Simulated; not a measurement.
## Single-point calculation, with input and output: TaC

The run: single-point calculation of TaC (Fm-3m, 6 atoms in the cell). Method and program: DFT r2SCAN, scalar-relativistic, plane waves, PAW, no spin polarisation.

The structure was built on a prototype by a generator; it need not be a known phase. It belongs to a series of runs on one base structure; here: the reference on a denser mesh.

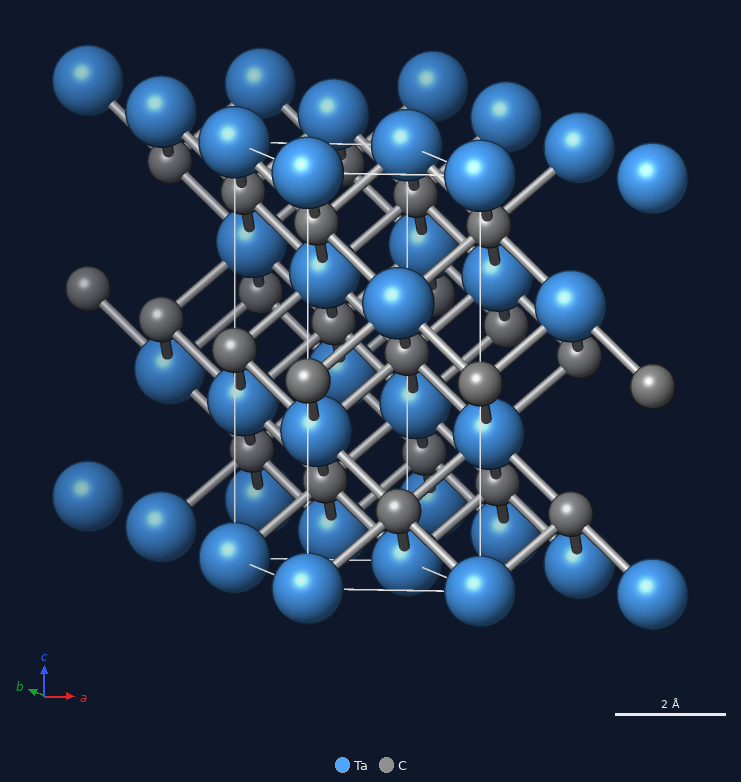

Figure 1. The structure as given in the input (ball-and-stick view of the cell of the calculation, repeated 2 × 3 × 1, seen at an oblique angle).

### Key numbers

| quantity | value |
| --- | --- |
| outcome | converged |
| space group (tolerance 0.01 Å) | Fm-3m (225) |
| electrons treated | 51 |
| free energy | −30592.0967 eV |
| Fermi energy | 20.003 eV |
| gap on the k-point mesh | none (metallic) |
| pressure | −0.02 GPa |
| largest force (length of the vector) | under 0.001 eV/Å |
| hardware | 1 thread of Arm Neoverse V1, 24 GiB of memory available, shared host |
| wall time | 2 min |
| peak memory | 1.2 GiB |

### Notes

Spin–orbit coupling is left out, which matters for Ta.

### Input
```yaml
crystal:
  lattice:
    - [3.1552728218, -2.897e-07, 0.0]
    - [-1.57763616, 2.7325465644, 0.0]
    - [0.0, 0.0, 7.7282702818]
  atoms:
    - { symbol: Ta, position: [0.0, 0.0, 0.0] }
    - { symbol: C, position: [0.6666666667, 0.3333333333, 0.1666666667] }
    - { symbol: Ta, position: [0.3333333333, 0.6666666667, 0.3333333333] }
    - { symbol: C, position: [0.0, 0.0, 0.5] }
    - { symbol: Ta, position: [0.6666666667, 0.3333333333, 0.6666666667] }
    - { symbol: C, position: [0.3333333333, 0.6666666667, 0.8333333333] }
basis:
  ecutwfc: 500
kpoints:
  mp_grid: { grid: [21, 21, 12] }
hamiltonian:
  xc: r2scan
scf:
  occupations: { method: gaussian, width: 0.1 }
output:
  forces: true
  stress: true
  eigenvalues: true
```

Command:
```bash
dft run input.yaml --threads 1 --pin off --max-ram 2560MiB --backend cpu --events-out ev --progress --plain --runs-dir out
```

### Output
```
Engine: dft, aarch64-unknown-linux-gnu
Pseudopotentials: kind: paw
Pseudopotential: Ta, paw, valence charge 13, recommended cutoff 500 eV (meta_gga), Ta.paw
Pseudopotential: C, paw, valence charge 4, recommended cutoff 500 eV (meta_gga), C.paw
Functional definition: r2SCAN
  parameter k0 = 0.174
  parameter k1 = 0.065
  parameter a1 = 4.9479
  exchange = r2scan_x(k0 = k0, k1 = k1, a1 = a1)
  correlation = r2scan_c
Crystal: 6 atoms, lattice volume = 66.633 Å³
Basis set: ecut = 500 eV, 1661 PW (Γ), exchange–correlation on 96×96×240 points (64 copies of the dense FFT grid, shifted against one another)
Bands: 32, of which v1, the nominal top of the filled ones, is band 26 counted from 1 (25 counted from 0)
Symmetry: 36 space group operations
Space group: R-3m (ITA 166), of the structure as read, at distance tolerance 4.1e-5 Å
k-points: 521 of 5292
Non-local potential: Ta, projectors of the file, l = 0: 3, l = 1: 2, l = 2: 2, l = 3: 1
Non-local potential: C, projectors of the file, l = 0: 2, l = 1: 2, l = 2: 1
PAW form: soft (Blöchl's): semilocal exchange-correlation on the pseudo side does not see the compensation charge
PAW frozen core: Ta, regenerated for the run's functional (the file was generated under x = pbe(κ = 0.804, μ = 0.2195149727645171), c = pbe(β = 0.06672455060314922))
PAW frozen core: C, regenerated for the run's functional (the file was generated under x = pbe(κ = 0.804, μ = 0.2195149727645171), c = pbe(β = 0.06672455060314922))
PAW one-centre angular grid: Ta, 590 points (default); XC on 160 Gauss nodes
PAW one-centre angular grid: C, 302 points (default); XC on 239 of its mesh's 2573 points in the sphere
Initial density: superposition of atomic densities (neutral atoms: chi_scale 0, normalization atom), corrected by the library's trained network
Initial wavefunctions: pseudopotential atomic-orbital guess
Functional: x = r2scan, c = r2scan; τ floored in thin density (d = 2e-4 eV/Å³)
SCF iter   1: F=—  HF=-30591.953232 eV  |F-HF|=—  |Δ(HF+E_count)|=         —  Δρ=6.88e-3  dr2=1.35e-2  dr2_τ=4.60e-1  ethr=1.77e-3  ⟨swp⟩=5.5  Hψ=71033  notcnv=0
preconditioner: auto → Kerker (q_TF=auto, 2.609 Å⁻¹)  [metal: Δε(μ)=0.000 eV  Ē_g=8.893 eV  σ=0.100 eV  W_gap=0.00  n_scr=24 (ndim 8)  ℏωp=23.6 eV  f_vac=0.000  D(μ)=1.78/eV (n_scr^D=4)]
SCF iter   2: F=—  HF=-30592.092418 eV  |F-HF|=—  |Δ(HF+E_count)|=   1.39e-1  Δρ=5.45e-3  dr2=1.34e-2  dr2_τ=6.61e-4  ethr=2.65e-5  ⟨swp⟩=2.0  Hψ=34907  notcnv=0  defer=714
SCF iter   3: F=—  HF=-30592.094787 eV  |F-HF|=—  |Δ(HF+E_count)|=   2.37e-3  Δρ=2.56e-3  dr2=2.34e-3  dr2_τ=2.95e-4  ethr=2.63e-5  ⟨swp⟩=2.1  Hψ=20682  notcnv=0  defer=714
SCF iter   4: F=—  HF=-30592.096713 eV  |F-HF|=—  |Δ(HF+E_count)|=   1.93e-3  Δρ=9.78e-4  dr2=6.69e-4  dr2_τ=3.14e-5  ethr=4.59e-6  ⟨swp⟩=2.0  Hψ=22972  notcnv=0  defer=714
SCF iter   5: F=—  HF=-30592.096682 eV  |F-HF|=—  |Δ(HF+E_count)|=   3.08e-5  Δρ=3.38e-4  dr2=8.72e-5  dr2_τ=1.56e-6  ethr=1.31e-6  ⟨swp⟩=2.0  Hψ=20762  notcnv=0  defer=714
SCF iter   6: F=—  HF=-30592.096671 eV  |F-HF|=—  |Δ(HF+E_count)|=   1.12e-5  Δρ=8.78e-5  dr2=6.46e-6  dr2_τ=1.61e-7  ethr=1.71e-7  ⟨swp⟩=2.0  Hψ=22373  notcnv=0  defer=715
SCF iter   7: F=—  HF=-30592.096670 eV  |F-HF|=—  |Δ(HF+E_count)|=   7.48e-7  Δρ=2.57e-5  dr2=5.32e-7  dr2_τ=1.37e-8  ethr=1.27e-8  ⟨swp⟩=2.0  Hψ=22455  notcnv=0  defer=715
SCF iter   8: F=-30592.096670 eV  HF=-30592.096670 eV  |F-HF|=2.42e-8  |Δ(HF+E_count)|=   1.26e-9  Δρ=8.39e-6  dr2=5.77e-8  dr2_τ=2.03e-9  ethr=1.96e-10  ⟨swp⟩=9.6  Hψ=65845  notcnv=0
SCF 1 converged in 8 iterations: F = -30592.096670 eV  dr2 = 5.77e-8
  greatest PAW one-centre occupation: 0.998 electrons in one spin orbital (limit 2), on the Ta atom at site 4 (counted from 0), in its partial waves of l = 0
```

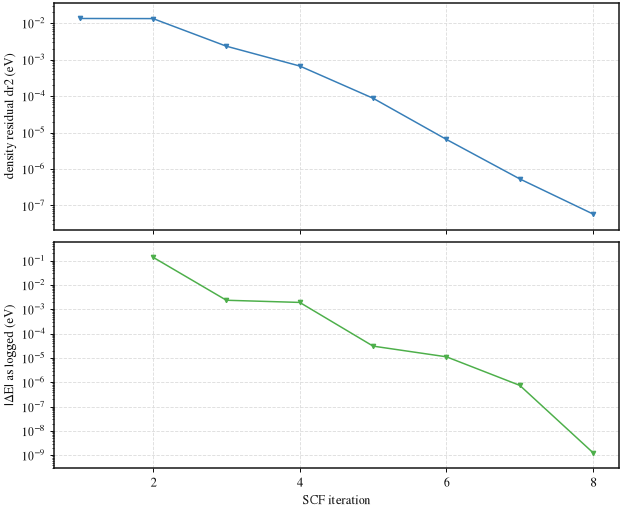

Figure 2. Convergence of the self-consistent field: density residual dr2 and size of the energy change against the SCF iteration. The residual falls at every step.

```
SCF converged after 8 iterations
Free energy (F): -30592.096670 eV
Harris-Foulkes:  -30592.096670 eV  (|F-HF|=2.42e-8)
Internal energy: -30592.087772 eV  (E = F + TS)
E sigma→0 (E₀):  -30592.092221 eV
Entropy (-TS):   -0.008898 eV (-1.483 meV/atom)
Fermi energy:    20.002681 eV
--- Per-component energies (eV) ---
  E_band       = -242.013987
  E_kinetic    = 1373.897835
  E_local      = -1667.442350  (includes V_loc(G=0)·N_el)
  E_nonlocal   = 122.078512
  E_hartree    = 567.797810
  E_xc         = -760.221810
  E_vxc        = -867.472789  (∫ρ·V_xc dr)
  E_paw        = -25571.442768  (= ΣΔE_a)
  E_vpaw       = -381.877663  (= ΣTr[D̂ρ^β])
  E_aug_tail   = 0.000258  (compensation charges beyond the density's cutoff)
  E_vtau       = 43.207332  (kinetic-family band-sum trace: ∫τ·v_τ [+ j·A + Jᵃ·Aᵃ] dr)
  E_ewald      = -4654.412097
  E_core_change = -2.343162  (= ΣΔE_core)
  E_smearing   = -0.008898  (= −TS)
  E_closure    = 0.000000  (closes the sum)
  Σ components = -30592.096670   (vs F -30592.096670, Δ=0.00e0)
--- Forces (eV/Å), atoms counted from 1 ---
  atom   1  Ta     0.00000000    -0.00000000     0.00000000
  atom   2  C      0.00000000    -0.00000000    -0.00000000
  atom   3  Ta    -0.00000000     0.00000000     0.00000000
  atom   4  C     -0.00000000     0.00000000     0.00000000
  atom   5  Ta    -0.00000000     0.00000000     0.00000000
  atom   6  C      0.00000000    -0.00000000     0.00000000
  max |Σ_I F_I| component: 6.36e-27 eV/Å
--- Stress (GPa, compression-positive) ---
       -0.020640       0.000000       0.000000
       -0.000000      -0.020640       0.000000
        0.000000       0.000000      -0.019020
  P = ⅓ Tr σ = -0.0201 GPa (-0.201 kbar)
--- Band table (eV; the first three rows and the last of 521) ---
  k-point 0: bands = ["-50.8018", "-50.7650", "-50.7650", "-16.9581", "-16.9581", "-16.4572", "-16.4572", "-16.4572", "-16.4572", "-16.4014", "-16.4014", "-16.4010", "4.3049", "6.9896", "6.9896", "12.9402", "12.9402", "14.8302", "14.8302", "14.8302", "14.8302", "18.6393", "18.6393", "18.6405", "19.3580", "19.3580", "19.3585", "20.6145", "20.6145", "21.4613", "21.4613", "21.4613"]
  k-point 1: bands = ["-50.8015", "-50.7689", "-50.7615", "-17.0086", "-16.9018", "-16.4625", "-16.4625", "-16.4514", "-16.4514", "-16.4069", "-16.4020", "-16.4020", "4.3272", "6.6241", "7.3608", "12.4674", "13.4320", "14.6327", "14.6327", "15.0625", "15.0625", "18.4520", "18.5938", "18.5938", "19.2230", "19.2230", "19.4975", "20.8399", "20.8399", "21.1148", "21.1148", "21.5494"]
  k-point 2: bands = ["-50.8004", "-50.7731", "-50.7585", "-17.0518", "-16.8412", "-16.4670", "-16.4670", "-16.4452", "-16.4452", "-16.4245", "-16.4037", "-16.4037", "4.3935", "6.2706", "7.7296", "12.0196", "13.9392", "14.4704", "14.4704", "15.3288", "15.3288", "18.0653", "18.3789", "18.3789", "19.0855", "19.0855", "19.7399", "20.7724", "20.7724", "21.2937", "21.3264", "21.3264"]
  k-point 520: bands = ["-50.7404", "-50.7404", "-50.7404", "-16.9543", "-16.9543", "-16.9543", "-16.7601", "-16.7601", "-16.7601", "-16.5867", "-16.5867", "-16.5867", "7.5913", "7.5913", "7.5913", "13.0009", "13.0009", "13.0009", "14.6677", "14.6677", "14.6677", "15.0618", "15.0618", "15.0618", "21.5818", "21.5818", "21.5818", "21.5862", "21.5862", "21.5862", "23.9787", "23.9787"]
```

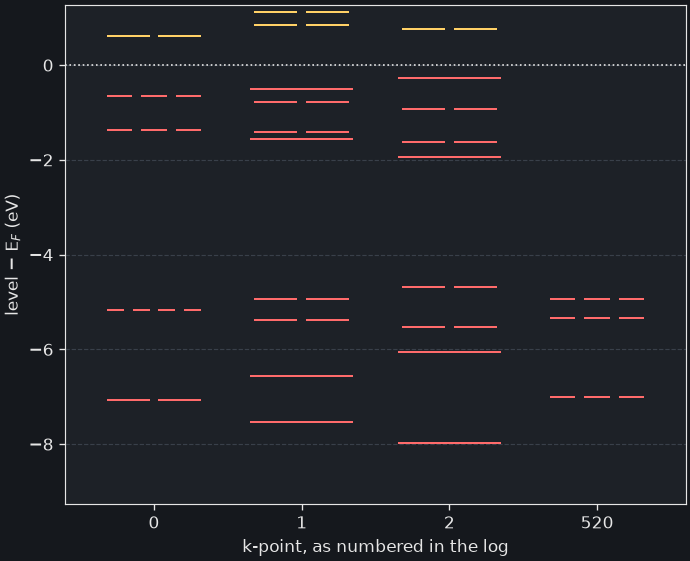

Figure 3. Kohn–Sham levels near the Fermi level (dotted) at the few k-points that the log prints; levels within 0.02 eV of each other stand side by side. The system is metallic on the full mesh.
